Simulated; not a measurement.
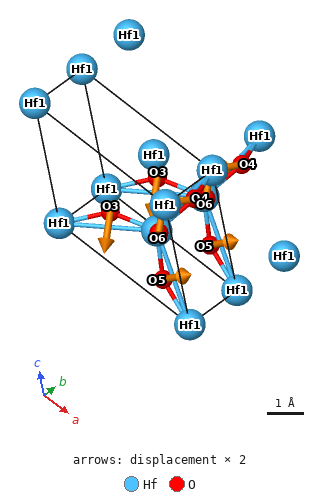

A relaxation of solid HfO2 (built on the SiO2-122 type type). The starting structure is drawn; orange arrows show the displacements (the part carried along by the change of the cell is left out), 2 times their true length.

The picture is a ball-and-stick view of the cell of the calculation, repeated 1 × 2 × 1 with one cell outlined, seen slightly off an axis.

These are results of an electronic-structure code, DFT, PBEsol, plane waves, PAW, not measurements.

The input:
```yaml
crystal:
  lattice:
    - [-2.26135322, 2.26135322, 3.33701843]
    - [2.26135322, -2.26135322, 3.33701843]
    - [2.26135322, 2.26135322, -3.33701843]
  atoms:
    - { symbol: Hf, position: [0.0, 0.0, 0.0] }
    - { symbol: Hf, position: [0.75, 0.25, 0.5] }
    - { symbol: O, position: [0.375, 0.22178613, 0.34678613] }
    - { symbol: O, position: [0.97178613, 0.625, 0.84678613] }
    - { symbol: O, position: [0.77821387, 0.125, 0.15321387] }
    - { symbol: O, position: [0.875, 0.02821387, 0.65321387] }
kpoints:
  mp_grid: { grid: [6, 6, 6] }
hamiltonian:
  xc: pbesol
scf:
  occupations: { method: fermi_dirac, width: 0.03 }
relax:
  f_tol: 0.01
  cell: {}
  max_steps: 120
```

Run as
```bash
dft run input.yaml --threads 2 --pin off --max-ram 2211MiB --backend cpu --events-out ev --progress --plain --runs-dir out
```

Which element moves most?

Answer. Oxygen: up to 0.61 Å, against 0.00 Å for hafnium.

What did the optimiser do to the structure, and how much energy did it gain?

Answer. The largest moves relative to the cell, 0.61 Å, are those of O3, O4, O5 and O6. O3 goes along [0 −1 −1]. Hf stays in place. Cell: a = b = c 4.622 → 6.332 Å (+37.0 %), α 121.4° → 120.1°, β 121.4° → 120.1°, γ 87.6° → 89.9°. Volume +162.7 %. Near-neighbour distances that change, for instance: Hf1–Hf2 2.810 → 3.876 Å, Hf1–O3 1.472 → 1.938 Å. Near contacts open: Hf1–Hf2 (2.81 → 3.88 Å). Among the angles between lasting bonds that change: Hf1–O3–Hf2 145.4° → 180.0°. The space group (tolerance 0.01 Å) goes from I-42d (No. 122) to I4_1/amd (No. 141). After 25 accepted moves (31 points after the start) the energy has fallen by 9169 meV per atom. The largest force component goes from 24 to under 0.0001 eV/Å. Pressure: 383.16 GPa at the start and 0.01 GPa at the end. The line search rejected the trial step at point 23 of the run, counted from 0. The SCF was repeated 5 times at an unchanged geometry on a basis and grid sized afresh for the cell, which shifted the energy by 153 meV per atom at most.

Run time: the PBEsol relaxation behind this (6 atoms in its input) needed 4.2 min of wall time on 2 threads of Arm Neoverse V1, with a peak memory of 0.53 GiB. The host was shared, so the time is rough. The program was a development build.
